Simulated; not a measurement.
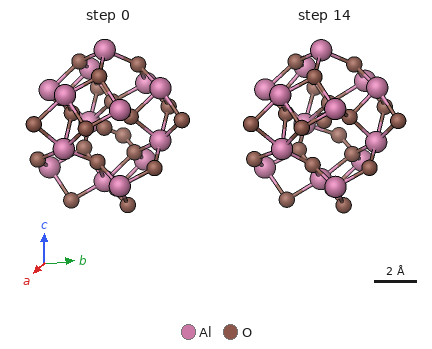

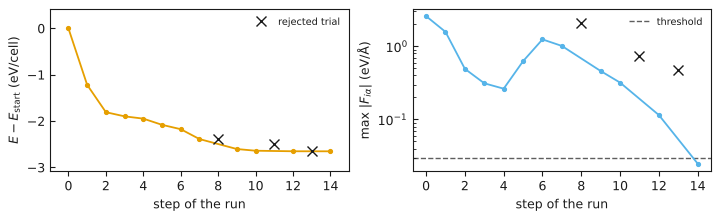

First and last geometry of a relaxation of a defect cell of composition Al$_{47}$O$_{73}$ (cell charge +1), with the history of the run. Style: ball-and-stick. Shown: the atoms within 4.2 Å of the atom that moves most (axes of the cell of the calculation (origin shifted)), slightly off an axis.

The calculation used DFT, PBEsol, PAW, plane waves. (plane-wave cutoff 420 eV; k-point mesh 1 × 1 × 1; mesh shifted by (0.25, 0.25, 0.25); collinear spin; atoms relaxed in a fixed cell; force threshold 0.03 eV/Å; at most 80 steps)

Read the history and describe the run.

It converged. An O atom moves most: 0.43 Å along [−3 1 2]. By element the largest moves are O 0.43 Å, Al 0.17 Å. The cell doesn't change. Near-neighbour distances that change, for instance: O–O 1.885 → 1.278 Å, Al–O 2.000 → 2.274 Å, Al–O 2.012 → 2.256 Å, Al–O 1.859 → 2.051 Å. New near contacts form, among them: O–O (1.88 → 1.28 Å). Among the angles between lasting bonds that change: O–Al–O 77.9° → 88.0°, O–Al–O 161.9° → 171.8°, O–Al–O 80.3° → 89.9°. The energy falls by 2.651 eV per cell of the calculation in 11 accepted moves (14 points after the start). Largest force component: 2.6 eV/Å at the start, 0.025 eV/Å at the end. The line search rejected the trial steps at points 8, 11, 13 of the run, counted from 0. The program noted that the starting moments weren't kept. The run may lie on a higher electronic state than the lowest, so the end point isn't shown to be the ground-state structure. Cost: 24 s on 1 × NVIDIA GB200 with 8 threads of Arm Neoverse-V2, peak memory 2 GiB.

| step | E − E(0), meV/atom | largest force component, eV/Å | note |
| --- | --- | --- | --- |
| 0 | 0.00 | 2.5830 |  |
| 1 | -10.15 | 1.5740 |  |
| 2 | -15.06 | 0.4916 |  |
| 3 | -15.81 | 0.3121 |  |
| 4 | -16.22 | 0.2634 |  |
| 5 | -17.33 | 0.6256 |  |
| 6 | -18.12 | 1.2420 |  |
| 7 | -19.89 | 1.0110 |  |
| 8 | -19.81 | 2.0990 | rejected |
| 9 | -21.68 | 0.4592 |  |
| 10 | -21.99 | 0.3190 |  |
| 11 | -20.81 | 0.7391 | rejected |
| 12 | -22.08 | 0.1149 |  |
| 13 | -22.00 | 0.4774 | rejected |
| 14 | -22.09 | 0.0249 |  |

Limits of the set-up: the cell is charged, on a uniform background, and energies carry no finite-size correction.
